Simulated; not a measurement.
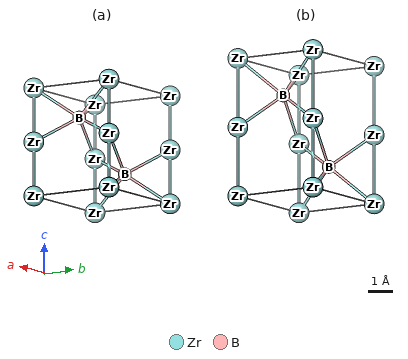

The structure of crystalline ZrB (built on the nickel arsenide_194 type) (coarse preliminary run) before (left) and after (right) a relaxation, at one scale.

Style: ball-and-stick. Shown: the cell of the calculation, from a free direction.

Case: nickel arsenide type (P6_3/mmc, No. 194).

Method: DFT PBE, scalar-relativistic, plane waves, PAW.

Input
```yaml
crystal:
  lattice:
    - [3.3928623479, 0.0, 0.0]
    - [-1.696431174, 2.9383049848, 0.0]
    - [0.0, 0.0, 4.8469466178]
  atoms:
    - { symbol: Zr, position: [0.0, 0.0, 0.0] }
    - { symbol: Zr, position: [0.0, 0.0, 0.5] }
    - { symbol: B, position: [0.3333333333, 0.6666666667, 0.25] }
    - { symbol: B, position: [0.6666666667, 0.3333333333, 0.75] }
basis:
  ecutwfc: 420
kpoints:
  mp_grid: { grid: [6, 6, 4] }
hamiltonian:
  xc: pbe
scf:
  occupations: { method: gaussian, width: 0.1 }
  lower_state_search: "off"
output:
  forces: true
  stress: true
  eigenvalues: true
relax:
  adjacent_minimum: "off"
  f_tol: 0.04
  max_steps: 70
  cell: { stress_tol: 0.4 }
```

Command:
```bash
dft run input.yaml --threads 1 --pin off --max-ram 2560MiB --backend cpu --events-out ev --progress --plain --runs-dir out
```

**Summarise the run.**

The energy falls by 896 meV per atom in 7 accepted moves (10 points after the start). All forces vanish by symmetry, so only the cell relaxes. Pressure: 55.84 GPa at the start and 0.10 GPa at the end. The line search rejected the trial step at point 6 of the run, counted from 0. The SCF was repeated twice at an unchanged geometry on a basis and grid sized afresh for the cell, which shifted the energy by 16.3 meV per atom at most. The atoms keep their places relative to the cell (all moves are under 0.005 Å). Cell: a = b 3.393 → 3.390 Å (−0.1 %), c 4.847 → 6.174 Å (+27.4 %). Volume +27.2 %. Among the contacts that change: Zr1–Zr2 2.423 → 3.087 Å, Zr1–B3 2.303 → 2.493 Å. Among the angles between lasting bonds that change: Zr1–B3–Zr2 63.5° → 76.5°, Zr1–B3–Zr1 94.9° → 85.7°, Zr1–B3–Zr2 129.7° → 133.8°. The space group stays P6_3/mmc (No. 194). The run took of the order of 30 core-seconds on a shared host.
